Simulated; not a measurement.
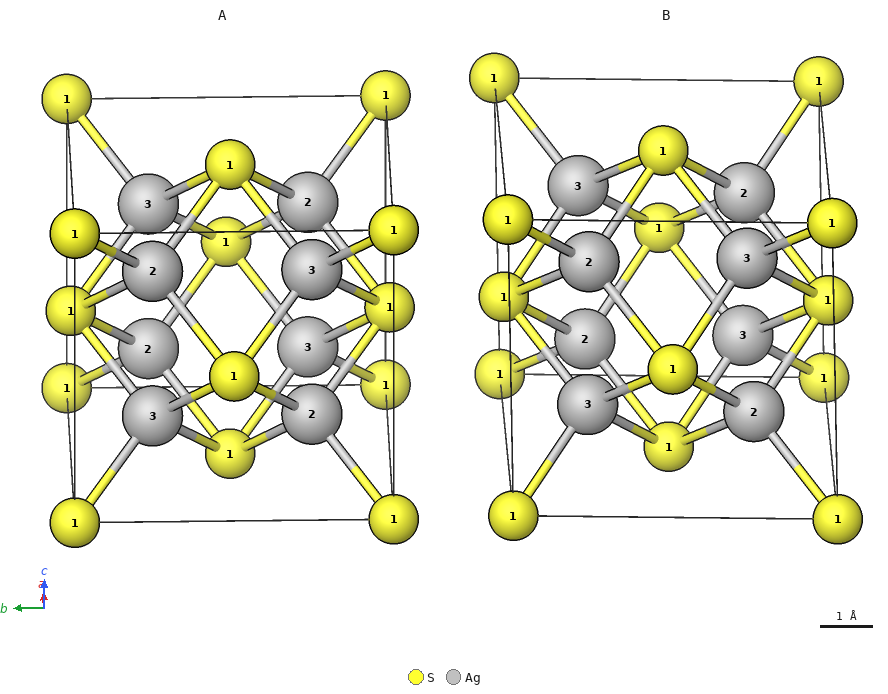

Two geometries of solid Ag2S (built on the antifluorite type) at its r2SCAN-relaxed geometry: one is the relaxed structure, the other was perturbed away from it. A ball-and-stick model of the conventional cell (4 times the calculation's cell), seen from a free direction. Lengths and directions refer to the drawn axes.

The calculation used DFT, r2SCAN, plane waves, PAW. Set-up: plane-wave cutoff 500 eV; k-point mesh 8 × 8 × 8; occupations fermi dirac; smearing width 0.02 eV; no spin polarisation.

### Which one is perturbed?

Structure B is the perturbed one. The cell is strained by +5.0 % along [1 1 1] and none across it (volume +5.0 %). The atoms were relaxed with r2SCAN under that strain, and this is a single point on that geometry. Some distances before and after: Ag–S 2.682 → 2.721 to 2.748 Å. The space group (tolerance 0.01 Å) goes from Fm-3m (No. 225) to R-3m (No. 166). The energy rises by 13.0 meV per atom. Pressure: −0.1 GPa before, −3.2 GPa after. The principal stresses (compression positive) are −4.0 GPa along [1 1 1] and −2.8 GPa across it. The forces stay under 0.01 eV/Å.

Cost: of two timed runs behind this (r2SCAN single point; inputs of 3 atoms), the shorter needed 1.9 s of wall time and the longer 3.9 s, on 4 threads of Arm Neoverse V2. Launch command: `dft run input.yaml --threads 4 --pin off --max-ram 4608MiB --backend cpu --events-out ev --progress --plain --runs-dir out`. The hosts were shared with other jobs. The program was a development build.
